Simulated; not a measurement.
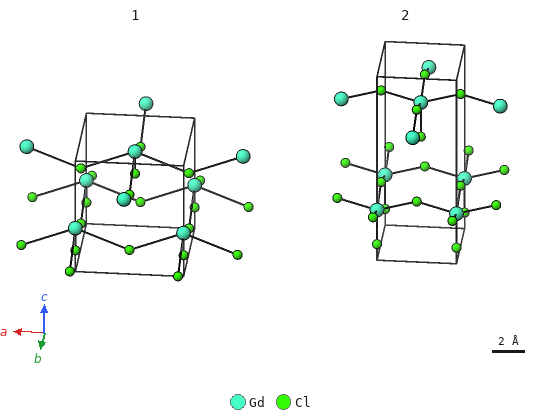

Two geometries of a crystal of GdCl3 (a generated structure, set up in I4mm) (coarse preliminary run), drawn at one scale. One is the start of a relaxation, the other its converged end. A ball-and-stick model of the conventional cell (2 times the calculation's cell), seen from a free direction. Lengths and directions refer to the drawn axes.

The calculation used DFT PBE, scalar-relativistic, plane waves, PAW. Settings: plane-wave cutoff 420 eV; k-point mesh 4 × 4 × 4; occupations gaussian; smearing width 0.1 eV; collinear spin; cell and atoms relaxed; force threshold 0.04 eV/Å; at most 70 steps.

Q: Which one is relaxed?

A: Structure 2 is the relaxed one. The atom that moves furthest relative to the cell is the Gd atom (1.56 Å along −c). By element the largest moves are Gd 1.56 Å, Cl 1.47 Å. The volume changes by −10.4 %, with a = b 7.010 → 5.150 Å (−26.5 %), c 7.944 → 13.189 Å (+66.0 %). Near-neighbour distances that change, for instance: Cl–Gd 3.767 → 2.679 Å, Cl–Gd 1.590 → 2.453 Å. The space group stays I4mm (No. 107). The energy falls by 18.212 eV per cell of the calculation in 27 accepted moves (32 points after the start). The largest force component goes from 59 to 0.0063 eV/Å. Pressure: 21.98 GPa at the start and 0.02 GPa at the end. The line search rejected the trial steps at points 16, 25 of the run, counted from 0. At 3 points the geometry stayed and the basis and grid were re-selected for the new cell (energy shift of 67.8 meV per cell of the calculation at most each time).

Cost: the PBE cell relaxation behind this (4 atoms in its input) took 9.1 min (wall time) on one thread of Intel Xeon Platinum 8375C (Ice Lake), with a peak memory of 0.56 GiB. Command: `dft run input.yaml --threads 1 --pin off --max-ram 2560MiB --backend cpu --events-out ev --progress --plain --runs-dir out`. The host was shared with other jobs. The program was a development build.
